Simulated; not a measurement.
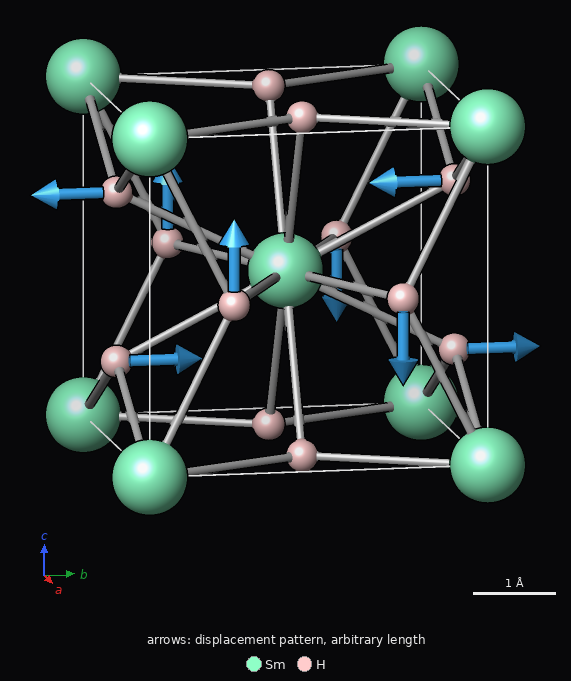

One vibrational mode of solid SmH3 (a generated structure) at the zone centre. The blue arrows give the relative displacements of the atoms. A ball-and-stick model of the cell of the calculation, seen slightly off an axis.

The calculation used DFT PBE, scalar-relativistic, plane waves, PAW; 4f electrons in the core of a trivalent norm-conserving potential.

Input
```yaml
crystal:
  lattice:
    - [4.2423168912, 0.0, 0.0]
    - [0.0, 4.2423168912, 0.0]
    - [0.0, 0.0, 4.2423168912]
  atoms:
    - { symbol: Sm, position: [0.0, 0.0, 0.0] }
    - { symbol: Sm, position: [0.5, 0.5, 0.5] }
    - { symbol: H, position: [0.25, 0.5, 0.0] }
    - { symbol: H, position: [0.75, 0.5, 0.0] }
    - { symbol: H, position: [0.0, 0.25, 0.5] }
    - { symbol: H, position: [0.0, 0.75, 0.5] }
    - { symbol: H, position: [0.5, 0.0, 0.25] }
    - { symbol: H, position: [0.5, 0.0, 0.75] }
basis:
  ecutwfc: 690
kpoints:
  mp_grid: { grid: [8, 8, 8] }
hamiltonian:
  xc: pbe
  pseudopotentials:
    kind: paw
    paw: { Sm: "pseudopotentials/pbe/nc/lanthanide_3plus/Sm.nc.paw" }
scf:
  occupations: { method: gaussian, width: 0.01 }
output:
  eigenvalues: true
phonons:
  method: dfpt
  eigenvectors: true
  qmesh: [2, 2, 2]
  temperatures: { t_max: 1000, t_step: 100 }
  qpath:
    path:
      - [[0.0, 0.0, 0.0], [0.0, 0.5, 0.0], [0.5, 0.5, 0.0], [0.0, 0.0, 0.0], [0.5, 0.5, 0.5], [0.0, 0.5, 0.0]]
      - [[0.5, 0.5, 0.5], [0.5, 0.5, 0.0]]
    npoints: 8
```

Run as
```bash
dft run input.yaml --threads 1 --pin off --max-ram 2560MiB --backend cpu --events-out ev --progress --plain --runs-dir out
```

Frequencies are those without the non-analytic (LO–TO) term.

> Describe the mode and give its frequency.

This is the T₁g mode (triply degenerate; one member of the set is drawn) at 909 cm⁻¹, optical level 5 of 8, counted from below, silent by symmetry (neither infrared- nor Raman-active). The Sm atoms stay at rest; atoms of one kind move against one another, with no net shift of their sublattice; it stretches short H–Sm bonds (2.37 Å).

The PBE phonon run behind this took 18 min of wall time on one thread of Intel Xeon at 2.7 GHz, with a peak memory of 2 GiB. The host was shared with other jobs. The program was a development build.
